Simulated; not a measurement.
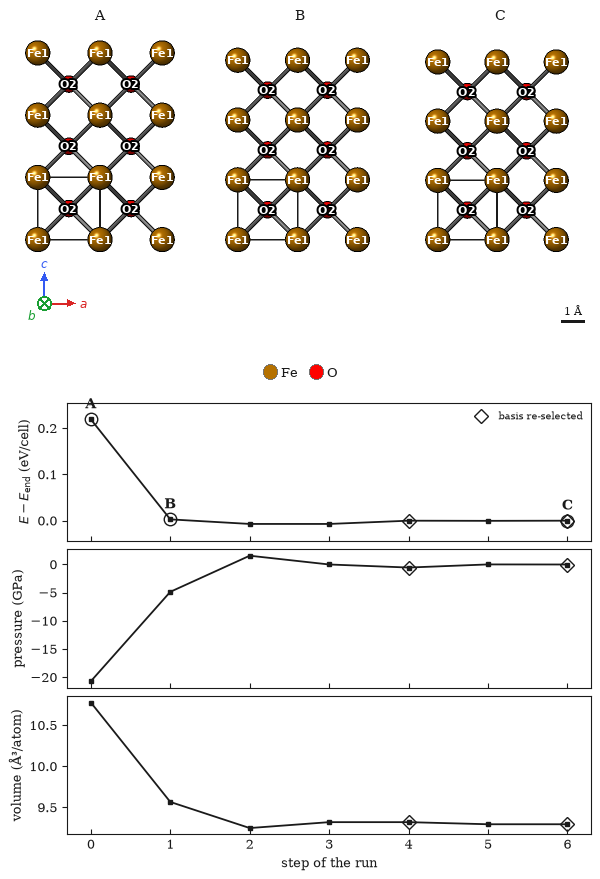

Frames of a relaxation of solid FeO (built on the caesium chloride_221 type) (coarse preliminary run), marked on the history of the run. A ball-and-stick model of the cell of the calculation, repeated 2 × 1 × 3 with one cell outlined, seen along the b axis.

Case: caesium chloride type (Pm-3m, No. 221).

Computed with an electronic-structure code, DFT PBE, scalar-relativistic, plane waves, PAW. Settings: plane-wave cutoff 420 eV; k-point mesh 6 × 6 × 6; occupations gaussian; smearing width 0.1 eV; collinear spin; cell and atoms relaxed; force threshold 0.04 eV/Å; at most 70 steps.

Describe the path.

The energy falls by 0.219 eV per cell of the calculation in 4 accepted moves (6 points after the start). All forces vanish by symmetry, so only the cell relaxes. Pressure: −20.70 GPa at the start and −0.01 GPa at the end. The SCF was repeated twice at an unchanged geometry on a basis and grid sized afresh for the cell, which shifted the energy by 7.0 meV per cell of the calculation at most. No atom moves by more than 0.005 Å relative to the cell. Cell: a = b = c 2.783 → 2.649 Å (−4.8 %). Volume −13.7 %. Near-neighbour distances that change, for instance: Fe1–O2 2.410 → 2.294 Å. The space group stays Pm-3m (No. 221). Energy changes below include the shifts from bases selected anew. From step 0 to 1: volume −11.2 %, energy −0.216 eV per cell of the calculation. From step 1 to 6: volume −2.8 %, energy −2.8 meV per cell of the calculation.

| step | E − E(0), meV/atom | pressure, GPa | volume, Å³/atom | note |
| --- | --- | --- | --- | --- |
| 0 | 0.00 | -20.70 | 10.776 |  |
| 1 | -108.22 | -4.86 | 9.567 |  |
| 2 | -113.17 | 1.55 | 9.250 |  |
| 3 | -113.17 | -0.01 | 9.321 |  |
| 4 | -109.65 | -0.55 | 9.321 | same geometry, new basis |
| 5 | -109.81 | 0.00 | 9.296 |  |
| 6 | -109.64 | -0.01 | 9.296 | same geometry, new basis |

Limits of the set-up: the k-point mesh may be coarse for a cell with partly filled bands.

Cost: the PBE cell relaxation behind this (2 atoms in its input) took 9.6 s of wall time on one thread of Arm Neoverse V1, with a peak memory of 0.27 GiB. Command: `dft run input.yaml --threads 1 --pin off --max-ram 2560MiB --backend cpu --events-out ev --progress --plain --runs-dir out`. The host was shared with other jobs. The program was a development build.
